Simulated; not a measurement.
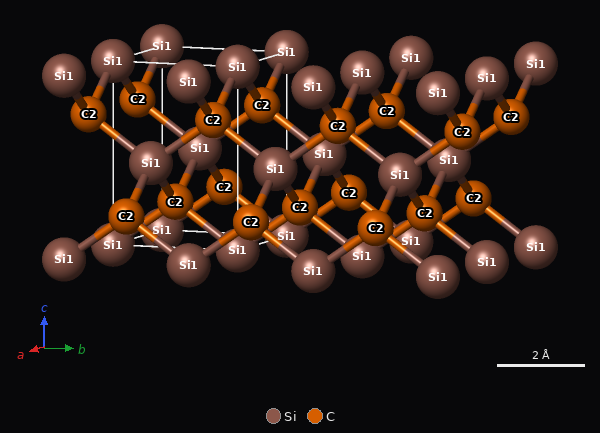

The structure (ball-and-stick view of the cell 2 times as large as that of the calculation, set on its symmetry axes, repeated 2 × 3 × 1, seen slightly off an axis; atoms are numbered from 1 in the order of the input).

# Run report: SiC, band-structure calculation

- system: SiC (2 atoms in the cell)
- method: DFT, r2SCAN, plane waves, PAW, no spin polarisation

The structure was built on a prototype by a generator. The geometry comes from this level: r2SCAN (a point of a series of strains). It belongs to a series of runs on one base structure; here: uniaxial_z strain -2.3%. Figures and captions count atoms from 1; the log counts them from 0 in places.

Log:
```
scf.n_extra_bands = 4 over 4 filled bands (N_el = 8.0): the run solves 8 bands
Engine: dft, aarch64-unknown-linux-gnu
Pseudopotentials: kind: paw
Pseudopotential: Si, paw, valence charge 4, recommended cutoff 500 eV (meta_gga), Si.paw
Pseudopotential: C, paw, valence charge 4, recommended cutoff 500 eV (meta_gga), C.paw
Functional definition: r2SCAN
  parameter k0 = 0.174
  parameter k1 = 0.065
  parameter a1 = 4.9479
  exchange = r2scan_x(k0 = k0, k1 = k1, a1 = a1)
  correlation = r2scan_c
Crystal: 2 atoms, lattice volume = 20.194 Å³
Basis set: ecut = 500 eV, 531 PW (Γ), exchange–correlation on 96×96×96 points (64 copies of the dense FFT grid, shifted against one another)
Bands: 8, of which v1, the nominal top of the filled ones, is band 4 counted from 1 (3 counted from 0)
Symmetry: 8 space group operations
Space group: I-4m2 (ITA 119), of the structure as read, at distance tolerance 2.7e-5 Å
k-points: 102 of 1000 (time reversal used)
Non-local potential: Si, projectors of the file, l = 0: 2, l = 1: 2, l = 2: 2
Non-local potential: C, projectors of the file, l = 0: 2, l = 1: 2, l = 2: 1
PAW form: soft (Blöchl's): semilocal exchange-correlation on the pseudo side does not see the compensation charge
PAW frozen core: Si, regenerated for the run's functional (the file was generated under x = pbe(κ = 0.804, μ = 0.2195149727645171), c = pbe(β = 0.06672455060314922))
PAW frozen core: C, regenerated for the run's functional (the file was generated under x = pbe(κ = 0.804, μ = 0.2195149727645171), c = pbe(β = 0.06672455060314922))
PAW one-centre angular grid: Si, 302 points (default); XC on 160 Gauss nodes
PAW one-centre angular grid: C, 302 points (default); XC on 239 of its mesh's 2573 points in the sphere
Initial density: superposition of atomic densities (neutral atoms: chi_scale 0, normalization atom), corrected by the library's trained network
Initial wavefunctions: pseudopotential atomic-orbital guess
Functional: x = r2scan, c = r2scan; τ floored in thin density (d = 2e-4 eV/Å³)
SCF iter   1: F=—  HF=-891.273167 eV  |F-HF|=—  |Δ(HF+E_count)|=         —  Δρ=5.97e-3  dr2=5.12e-3  dr2_τ=2.08e-1  ethr=1.77e-3  ⟨swp⟩=5.0  Hψ=5809  notcnv=0  defer=189
preconditioner: auto → none  [insulator: Δε(μ)=1.395 eV  Ē_g=15.231 eV  n_scr=0 (ndim 8)  ℏωp=23.4 eV  f_vac=0.000  ε∞_Penn≈3.4]
SCF iter   2: F=—  HF=-891.319805 eV  |F-HF|=—  |Δ(HF+E_count)|=   4.66e-2  Δρ=4.08e-3  dr2=1.81e-3  dr2_τ=3.79e-5  ethr=6.40e-5  ⟨swp⟩=2.0  Hψ=2247  notcnv=0  defer=203
SCF iter   3: F=—  HF=-891.319791 eV  |F-HF|=—  |Δ(HF+E_count)|=   1.34e-5  Δρ=8.89e-4  dr2=1.24e-4  dr2_τ=6.71e-6  ethr=2.26e-5  ⟨swp⟩=2.8  Hψ=1410  notcnv=0  defer=204
SCF iter   4: F=—  HF=-891.319818 eV  |F-HF|=—  |Δ(HF+E_count)|=   2.72e-5  Δρ=7.54e-5  dr2=6.62e-7  dr2_τ=1.54e-7  ethr=1.55e-6  ⟨swp⟩=2.4  Hψ=1387  notcnv=0  defer=193
SCF iter   5: F=—  HF=-891.319818 eV  |F-HF|=—  |Δ(HF+E_count)|=   7.02e-7  Δρ=5.10e-5  dr2=4.70e-7  dr2_τ=1.47e-8  ethr=8.27e-9  ⟨swp⟩=2.0  Hψ=1222  notcnv=0
SCF iter   6: F=-891.319818 eV  HF=-891.319818 eV  |F-HF|=1.27e-8  |Δ(HF+E_count)|=   2.51e-8  Δρ=2.07e-5  dr2=7.30e-8  dr2_τ=5.19e-10  ethr=1.25e-9  ⟨swp⟩=7.8  Hψ=5936  notcnv=0
SCF 1 converged in 6 iterations: F = -891.319818 eV  dr2 = 7.30e-8
  greatest PAW one-centre occupation: 0.662 electrons in one spin orbital (limit 2), on the C atom at site 1 (counted from 0), in its partial waves of l = 0
```

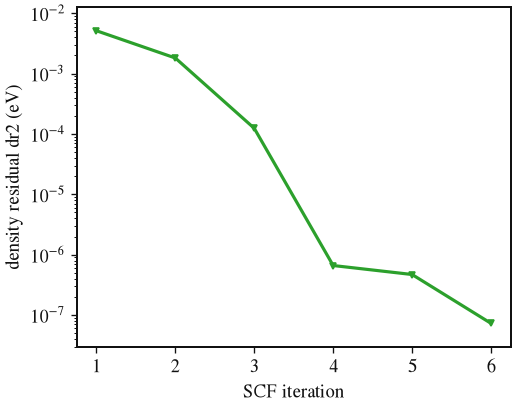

Convergence of the self-consistent field: density residual dr2 against the SCF iteration. The residual falls at every step.

```
NSCF: frozen V_eff on 6 k-points
SCF converged after 6 iterations
Free energy (F): -891.319818 eV
Harris-Foulkes:  -891.319818 eV  (|F-HF|=1.27e-8)
Internal energy: -891.319818 eV  (E = F + TS)
E sigma→0 (E₀):  -891.319818 eV
Fermi energy:    9.776836 eV
--- Per-component energies (eV) ---
  E_band       = 27.437287
  E_kinetic    = 137.337029
  E_local      = -102.146206  (includes V_loc(G=0)·N_el)
  E_nonlocal   = 50.681216
  E_hartree    = 32.236964
  E_xc         = -101.795074
  E_vxc        = -119.236945  (∫ρ·V_xc dr)
  E_paw        = -620.402713  (= ΣΔE_a)
  E_vpaw       = -9.263451  (= ΣTr[D̂ρ^β])
  E_aug_tail   = 0.000008  (compensation charges beyond the density's cutoff)
  E_vtau       = 5.589805  (kinetic-family band-sum trace: ∫τ·v_τ [+ j·A + Jᵃ·Aᵃ] dr)
  E_ewald      = -287.129835
  E_core_change = -0.101207  (= ΣΔE_core)
  E_smearing   = -0.000000  (= −TS)
  E_closure    = 0.000000  (closes the sum)
  Σ components = -891.319818   (vs F -891.319818, Δ=0.00e0)
--- Forces (eV/Å), atoms counted from 1 ---
  atom   1  Si     0.00000000     0.00000000    -0.00000000
  atom   2  C     -0.00000000    -0.00000000    -0.00000000
  max |Σ_I F_I| component: 1.11e-16 eV/Å
--- Stress (GPa, compression-positive) ---
        3.423282       0.000000       0.000000
       -0.000000       3.423282       0.000000
        0.000000       0.000000       9.588097
  P = ⅓ Tr σ = 5.4782 GPa (54.782 kbar)
--- Band table (eV; the first three rows and the last of 102) ---
  k-point 0: bands = ["-6.7055", "9.6192", "9.6192", "9.7768", "16.7741", "17.6623", "17.7283", "17.7283"]
  k-point 1: bands = ["-6.4991", "8.6150", "9.4675", "9.5995", "16.9936", "17.9194", "17.9774", "18.1151"]
  k-point 2: bands = ["-5.8897", "6.3861", "9.1179", "9.2994", "16.6502", "18.2750", "18.3901", "19.4503"]
  k-point 101: bands = ["-1.3711", "1.7406", "6.1174", "6.1174", "11.2243", "14.3062", "25.0025", "25.0025"]
```

File bands.tsv:
```
# k_distance	band_0	band_1	band_2	band_3	band_4	band_5	band_6	band_7
# fermi_ev = 9.776836
# lock_threshold_ev = 1e-6
# [0, 0, 0] at k_distance = 0.000000
# [-0.5, -0.5, 0] at k_distance = 1.476040
# [-0.375, -0.375, 0.25] at k_distance = 1.986000
# [-0.375, 0, 0.375] at k_distance = 2.872746
# [0, 0, 0.5] at k_distance = 3.759492
# [-0.5, -0.25, 0.25] at k_distance = 4.791380
# levels_relative_to = fermi_ev
# free_energy_ev = -891.319818
# largest_residual_norms_ev = 4.126e-4 5.029e-4 4.583e-4 6.848e-4 5.370e-4 1.112e-3 1.580e-3 1.711e-3
0.000000	-16.482381	-0.157637	-0.157637	0.000000	6.997275	7.885420	7.951425	7.951425
1.476040	-11.147958	-8.036209	-3.659477	-3.659477	1.447427	4.529358	15.225629	15.225629
1.986000	-11.224819	-7.528501	-5.923362	-3.031273	3.259336	8.145029	12.719573	13.668234
2.872746	-11.305567	-7.736916	-5.947157	-2.765291	3.559847	8.600280	12.718660	13.603381
3.759492	-12.763978	-9.060238	-1.362709	-1.069963	6.052213	7.559795	7.987211	10.987671
4.791380	-11.027089	-7.360761	-5.366682	-5.000546	5.535376	10.017533	10.078478	10.522263
```

File rho_z.tsv:
```
# z_ang	rho[e/angstrom^3]
# format = dft-planar-average/11
# lattice	0.000000000	2.178052352	2.128392759
# lattice	2.178052352	0.000000000	2.128392759
# lattice	2.178052352	2.178052352	0.000000000
# sites	2
# site	14	0.000000000	0.000000000	0.000000000
# site	6	1.089026176	1.089026176	1.064196379
0.000000	4.221405e-1
0.128343	4.911057e-1
0.256686	5.560618e-1
0.385029	6.073696e-1
0.513372	6.367685e-1
0.641715	6.404771e-1
0.770058	6.207528e-1
0.898401	5.838676e-1
1.026744	5.361764e-1
1.155087	4.822233e-1
1.283430	4.258000e-1
1.411773	3.711853e-1
1.540116	3.226161e-1
1.668459	2.830453e-1
1.796802	2.536196e-1
1.925144	2.338365e-1
2.053487	2.220903e-1
2.181830	2.166133e-1
2.310173	2.165374e-1
2.438516	2.226598e-1
2.566859	2.374155e-1
2.695202	2.638181e-1
2.823545	3.039516e-1
2.951888	3.577291e-1
```

File v_z.tsv:
```
# z_ang	v_es[eV]	v_tot[eV]
# format = dft-planar-average/11
# xc	r2scan
# density_cutoff_ev	2000
# datasets	Si=:simpson_from_first_knot:soft:shift=0	C=:simpson_from_first_knot:soft:shift=0
# lattice	0.000000000	2.178052352	2.128392759
# lattice	2.178052352	0.000000000	2.128392759
# lattice	2.178052352	2.178052352	0.000000000
# sites	2
# site	14	0.000000000	0.000000000	0.000000000
# site	6	1.089026176	1.089026176	1.064196379
0.000000	-4.330649e0	-1.805937e1
0.128343	-5.136385e0	-1.943504e1
0.256686	-5.744693e0	-2.040162e1
0.385029	-5.973188e0	-2.068702e1
0.513372	-5.675007e0	-2.022402e1
0.641715	-4.736099e0	-1.902723e1
0.770058	-3.102638e0	-1.705445e1
0.898401	-9.020878e-1	-1.444810e1
1.026744	1.564455e0	-1.153532e1
1.155087	4.048001e0	-8.543863e0
1.283430	6.422985e0	-5.577379e0
1.411773	8.463063e0	-2.866027e0
1.540116	9.878113e0	-8.055783e-1
1.668459	1.053446e1	3.574947e-1
1.796802	1.054897e1	7.235360e-1
1.925144	1.007403e1	4.385182e-1
2.053487	9.122388e0	-3.947765e-1
2.181830	7.619054e0	-1.789411e0
2.310173	5.638158e0	-3.872310e0
2.438516	3.439832e0	-6.526863e0
2.566859	1.288772e0	-9.387489e0
2.695202	-6.275725e-1	-1.212738e1
2.823545	-2.203350e0	-1.451783e1
2.951888	-3.400686e0	-1.645676e1
```

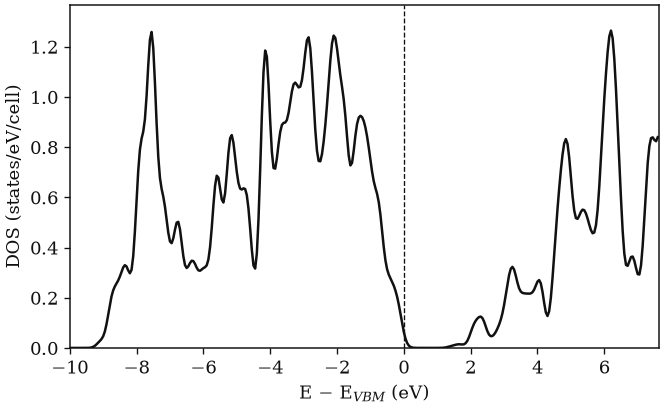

Density of states (the curve is built from the levels of the k mesh with Gaussians 0.3 eV wide, which also blur the band edges), with energies from the valence-band top. There is a gap of 1.45 eV on the k-point mesh. Small ripples come from the finite k-point mesh.

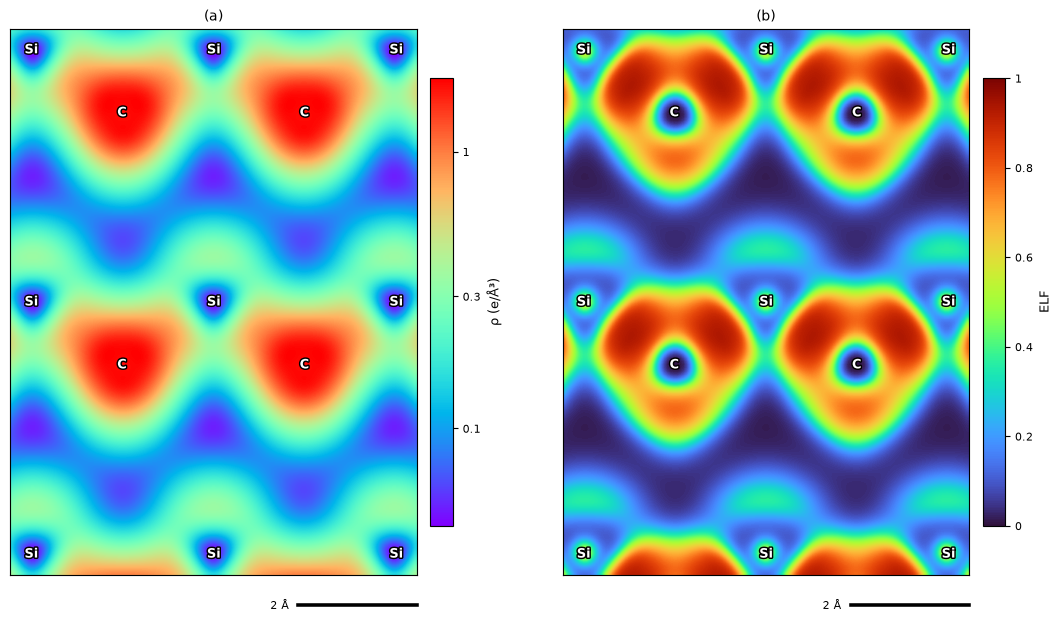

(a) valence pseudo-density; (b) electron localisation function on the (010) plane of the conventional cell. Atoms in the plane: Si and C. Away from the nuclei the density in this plane falls to 0.05 e/Å³ at its lowest. In a PAW calculation such maps are meaningful between the atoms, not at the nuclei.

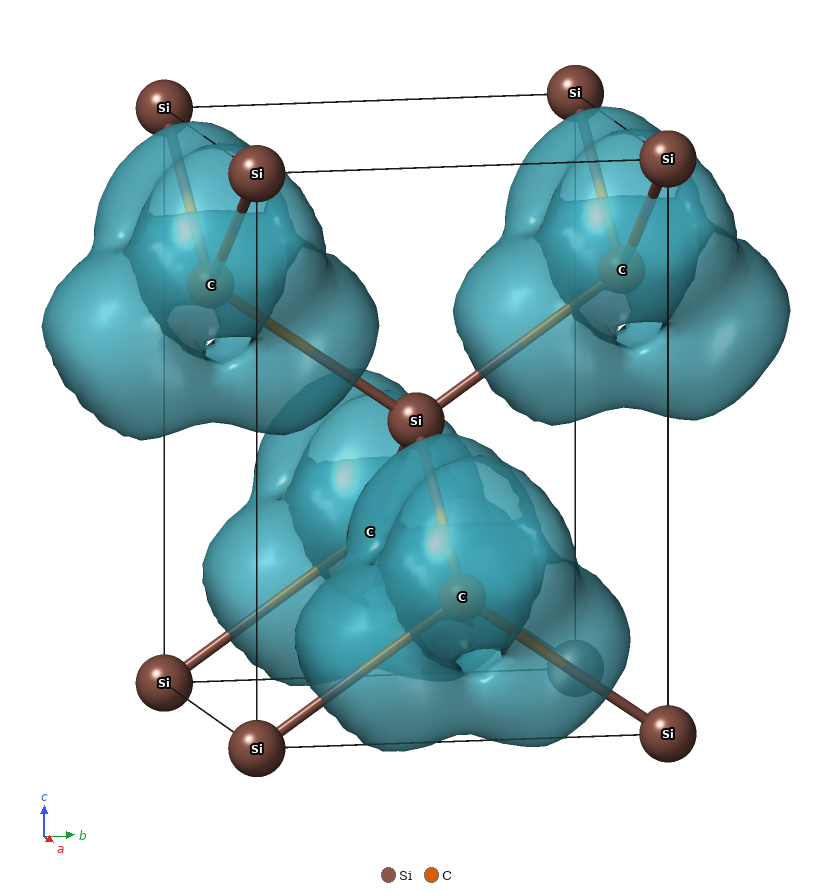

Isosurface of the ELF at 0.7 (cyan), seen slightly off an axis. Core shells and regions of very low density are left out. Sticks mark near contacts. The outline is the cell set on symmetry axes. Profiles from the grid: Si–C (1.87 Å): the ELF peaks at about 0.95 between the atoms, which marks localised, shared-pair bonding.

The run was set up as follows.

Input file:
```yaml
crystal:
  lattice:
    - [0.0, 2.1780523525, 2.1283927589]
    - [2.1780523525, 0.0, 2.1283927589]
    - [2.1780523525, 2.1780523525, 0.0]
  atoms:
    - { symbol: Si, position: [0.0, 0.0, 0.0] }
    - { symbol: C, position: [0.25, 0.25, 0.25] }
kpoints:
  mp_grid: { grid: [10, 10, 10] }
  band_path:
    path:
      - [0.0, 0.0, 0.0]
      - [-0.5, -0.5, 0.0]
      - [-0.375, -0.375, 0.25]
      - [-0.375, 0.0, 0.375]
      - [0.0, 0.0, 0.5]
      - [-0.5, -0.25, 0.25]
    npoints: 1
hamiltonian:
  xc: r2scan
scf:
  occupations: { method: fixed }
  n_extra_bands: 4
output:
  forces: true
  stress: true
  eigenvalues: true
  write_density: true
  write_potential: true
  elf: true
  volumetric_format: npy
```

Run as:
```bash
dft run input.yaml --threads 4 --pin off --max-ram 3686MiB --backend cpu --events-out ev --progress --plain --runs-dir out
```

Summary:

| quantity | value |
| --- | --- |
| outcome | converged |
| space group (tolerance 0.01 Å) | I-4m2 (119) |
| electrons treated | 8 |
| free energy | −891.3198 eV |
| Fermi energy | 9.777 eV |
| gap on the k-point mesh | 1.45 eV |
| pressure | 5.48 GPa |
| largest force (length of the vector) | under 0.001 eV/Å |
| hardware | 4 threads of an Arm (aarch64) CPU, shared host |
| wall time | 2.7 s (CPU time 8.4 s) |
| peak memory | 0.36 GiB |
